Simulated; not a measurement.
Ti$_{24}$O$_{49}$: several calculations on one system

### Relaxation

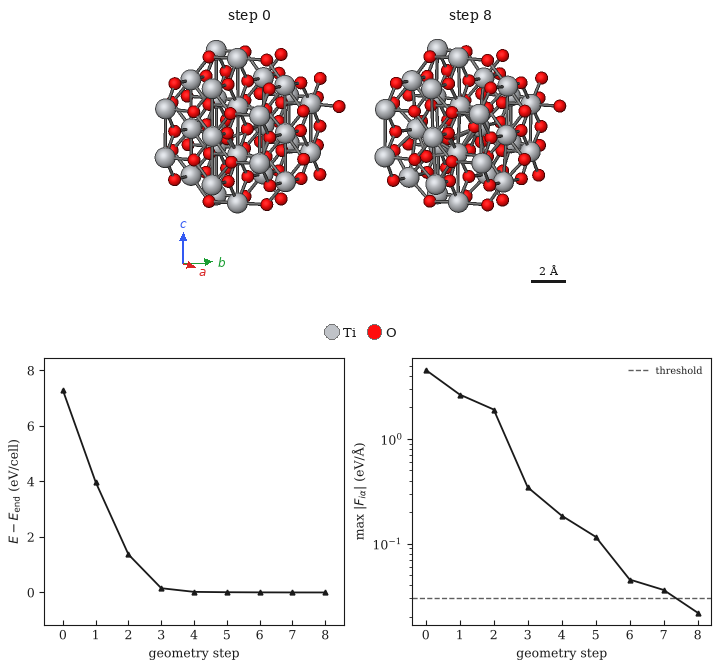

First and last geometry of a relaxation of a defect cell of composition Ti24O49 (cell charge −2), with the history of the run. The picture is a ball-and-stick view of the atoms within 5.8 Å of the atom that moves most (axes of the cell of the calculation (origin shifted)), seen slightly off an axis.

All numbers below come from DFT, PBEsol, PAW, plane waves. Settings: plane-wave cutoff 420 eV; k-point mesh 1 × 1 × 1; mesh shifted by (0.25, 0.25, 0.25); no spin polarisation; atoms relaxed in a fixed cell; force threshold 0.03 eV/Å; at most 80 steps.

Read the history and describe the run.

Answer. It converged. The energy falls by 7.292 eV per cell of the calculation in 8 geometry steps. Largest force component: 4.6 eV/Å at the start, 0.022 eV/Å at the end. The atom that moves furthest is an O atom (0.48 Å along [2 2 1]). Largest moves by element: O 0.48 Å, Ti 0.37 Å. The lattice vectors keep their values. Near-neighbour distances that change, for instance: Ti–Ti 3.629 → 3.097 Å, Ti–Ti 3.575 → 3.103 Å, O–O 1.802 → 2.250 Å, O–O 1.824 → 2.246 Å. Among the angles between lasting bonds that change: Ti–O–Ti 133.0° → 106.4°, Ti–O–Ti 130.6° → 106.3°, Ti–O–Ti 130.7° → 106.6°. The run took 7.5 s on 1 × NVIDIA GB200 with 8 threads of Arm Neoverse-V2, peak memory 1.8 GiB.

Limits of the set-up: the cell is charged, on a uniform background, and energies carry no finite-size correction.

### Relaxation

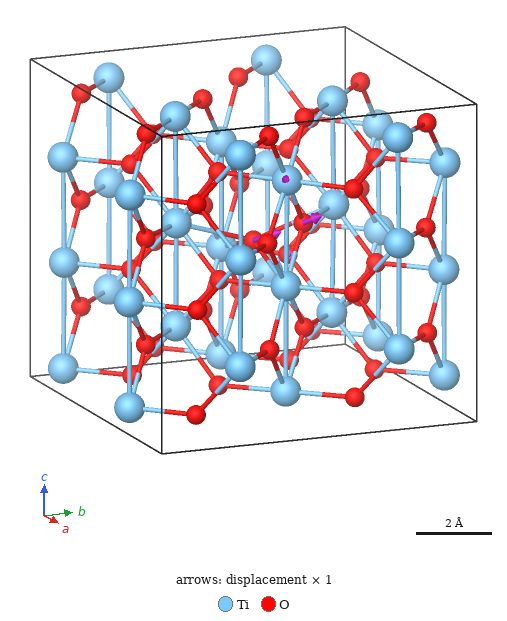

A relaxation of a defect cell of composition Ti₂₄O₄₉. The starting structure is drawn; purple arrows show the displacements, at their true length.

A ball-and-stick model of the cell of the calculation (origin shifted), seen slightly off an axis.

Computed with an electronic-structure code, DFT, PBEsol, PAW, plane waves. Settings: plane-wave cutoff 420 eV; k-point mesh 1 × 1 × 1; mesh shifted by (0.25, 0.25, 0.25); no spin polarisation; atoms relaxed in a fixed cell; force threshold 0.03 eV/Å; at most 80 steps.

Which element moves most?

Answer. Oxygen: up to 0.98 Å, against 0.22 Å for titanium.

What did the optimiser do to the structure, and how much energy did it gain?

Answer. After 15 geometry steps the energy has fallen by 5.974 eV per cell of the calculation. Largest force component: 3.4 eV/Å at the start, 0.025 eV/Å at the end. The atom that moves furthest is an O atom (0.98 Å roughly along [2 1 1]). By element the largest moves are O 0.98 Å, Ti 0.22 Å. The cell doesn't change. Some distances before and after: O–Ti 2.374 → 3.323 Å, O–O 1.801 → 2.597 Å, O–O 1.802 → 2.392 Å, O–O 1.824 → 2.358 Å. Near contacts open, among them: O–Ti (2.37 → 3.32 Å). Among the angles between lasting bonds that change: Ti–O–Ti 95.6° → 127.6°, Ti–O–Ti 133.0° → 112.9°, Ti–O–Ti 130.4° → 123.2°. Cost: 11 s on 1 × NVIDIA GB200 with 8 threads of Arm Neoverse-V2, peak memory 1.8 GiB.

### Defect

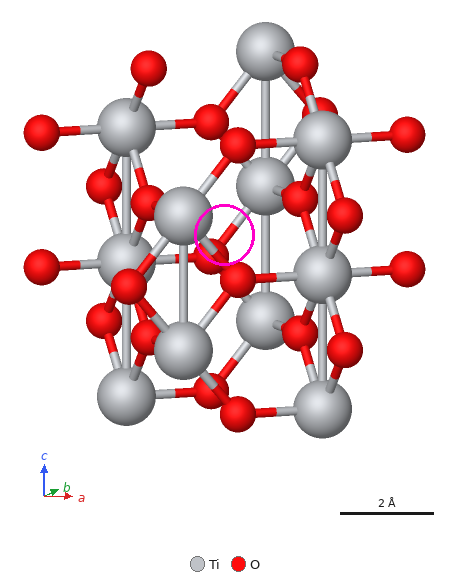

Perfect TiO$_{2}$. The picture is a ball-and-stick view of the atoms within 4.6 Å of one point, in a slice 5.0 Å thick across the line of sight, seen slightly off an axis.

All numbers below come from an electronic-structure code, DFT, PBEsol, PAW, plane waves. (plane-wave cutoff 420 eV; k-point mesh 1 × 1 × 1; mesh shifted by (0.25, 0.25, 0.25); no spin polarisation) Fermi-Dirac smearing of 0.01 eV. A uniform background neutralises the charged cell. The axes drawn are those of the host's conventional cell.

An extra oxygen atom is put between the host's atoms (an interstitial) at the ringed place, in charge state −2. The supercell has 72 sites, and the atoms are relaxed at the host's cell.

Q: How do the neighbours respond?

A: The O atom starts at a place that has, in the undisturbed host, about 4 O at 1.81 to 1.82 Å around it and ends with 4 Ti at 2.08 to 2.09 Å, 4 O at 2.25 Å. Of the host's atoms, an oxygen atom moves furthest from its site, by 0.44 Å.

The relaxed defect, seen from the same direction:

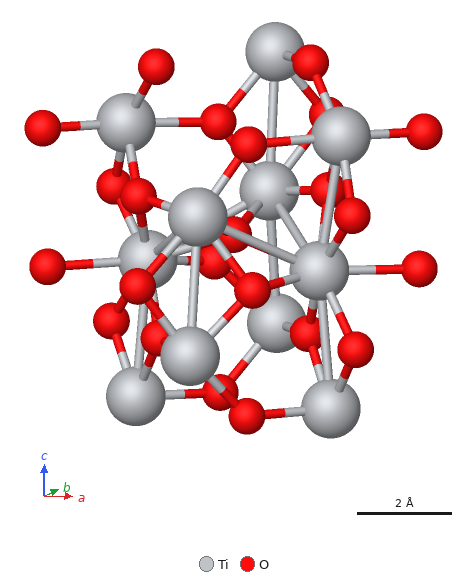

Limits of the set-up: the cell is charged, on a uniform background, and energies carry no finite-size correction.
